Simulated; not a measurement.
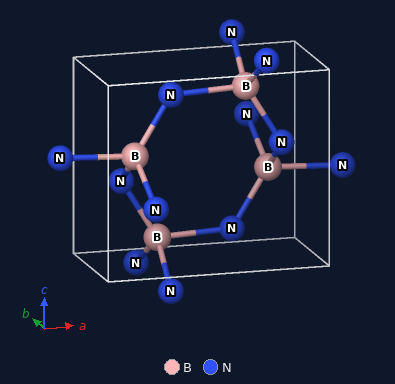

Ball-and-stick representation of a periodic structure, projected slightly off an axis. The edges of the conventional unit cell are marked. Some neighbours outside the box are added. Cell: a = 4.89 Å, b = 2.59 Å, c = 4.29 Å, α = 90.00°, β = 90.00°, γ = 90.00°.

The model was built from a structure type filled with these elements by a generator (whether the compound takes this form wasn't checked). Earlier steps of the study may have refined or changed the cell and positions. The program was used for an electronic-structure calculation on it.

Q: Explain the picture.

A: Its composition is BN. It belongs to space group Pnma (No. 62) and has a primitive orthorhombic lattice. In the cell are 4 B, 4 N, which makes 4 formula units. The coordination shell of B holds four N in a distorted tetrahedral arrangement at about 1.5 to 1.7 Å. The neighbours of N are four B at about 1.5 to 1.7 Å. The bonds build a three-dimensional framework.

Run with DFT PBE, scalar-relativistic, plane waves, PAW and these settings: a cutoff energy of 420 eV, a 6×10×6 mesh of k-points, Gaussian smearing of 0.02 eV, no spin polarisation.

Q: Metal or not?

A: An insulator at this level, with a gap of 5.66 eV, indirect.

Q: How charged are the atoms, by the Bader scheme?

A: B +2.18 e; N -2.18 e.

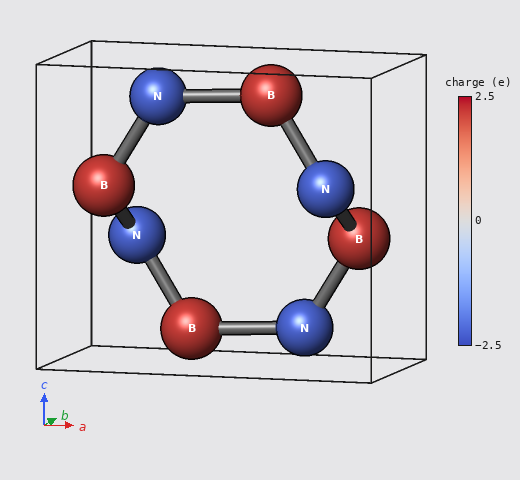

The atoms coloured by those charges. The run's cell of 8 atoms is drawn.

Q: Does the calculation find this structure at rest?

A: Yes. All forces vanish to within 0.01 eV/Å. The pressure is 0.0 GPa, close to zero.

Timing: the PBE single point behind this (8 atoms in its input) took 1.9 min of wall time on one thread of Arm Neoverse V1, with a peak memory of 0.46 GiB. Launch command: `dft run input.yaml --threads 1 --pin off --max-ram 2560MiB --backend cpu --events-out ev --progress --plain --runs-dir out`. The host was shared with other jobs. The program was a development build.
